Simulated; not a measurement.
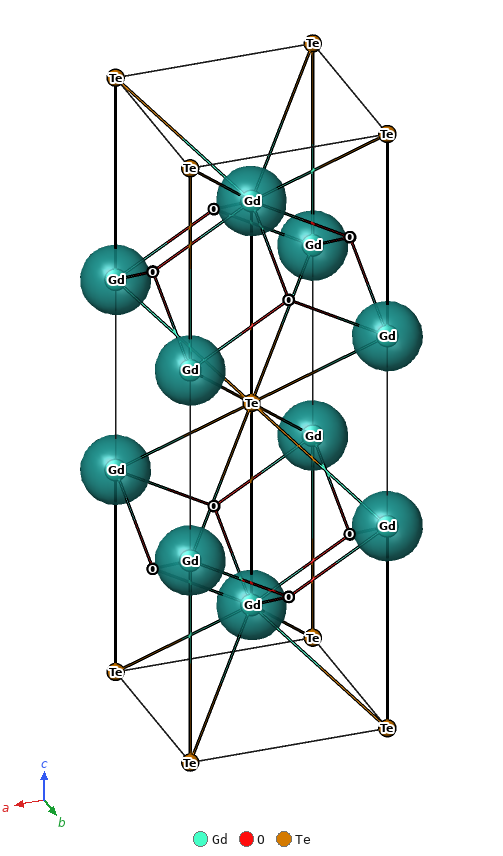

Figure. Gd$_{2}$TeO$_{2}$. Isosurfaces of the magnetisation density (up minus down) at +1.5 (teal) and −1.5 e/Å³ (pink), seen at an oblique angle. Sticks mark near contacts.

Space group I4/mmm; a generated structure, not necessarily the stable one; spin-polarised.

These are results of DFT PBEsol, scalar-relativistic, plane waves, PAW, not measurements.

Core electrons are frozen (PAW), and the valence fields are smoothed inside the atomic spheres.

```
Gd O Te
1.0
     3.92209    0.00000    0.00000
     0.00000    3.92209    0.00000
     0.00000    0.00000   12.44506
Gd O Te
4 4 2
Direct
  0.00000 0.00000 0.33982
  0.50000 0.50000 0.83982
  0.50000 0.50000 0.16018
  0.00000 0.00000 0.66018
  0.00000 0.50000 0.25000
  0.50000 0.00000 0.75000
  0.50000 0.00000 0.25000
  0.00000 0.50000 0.75000
  0.00000 0.00000 0.00000
  0.50000 0.50000 0.50000
```

### Which atoms carry the moments, and with what signs?

The spin density sits on Gd: +6.8 μB (×4) in one cell of 10 atoms: parallel moments (a ferromagnetic arrangement) in this solution. The cell of the calculation (5 atoms) carries 14.0 μB of net spin moment. Only one sign reaches the isovalue.

Time and hardware: the PBEsol cell relaxation behind this (5 atoms in its input) took 49 s (wall time) on 8 threads of Arm Neoverse V2, with a peak memory of 1 GiB. Launch command: `dft run input.yaml --threads 8 --pin off --max-ram 14336MiB --backend cpu --events-out ev --progress --plain --runs-dir out`. The host was shared, so the time is rough. The program was a development build.
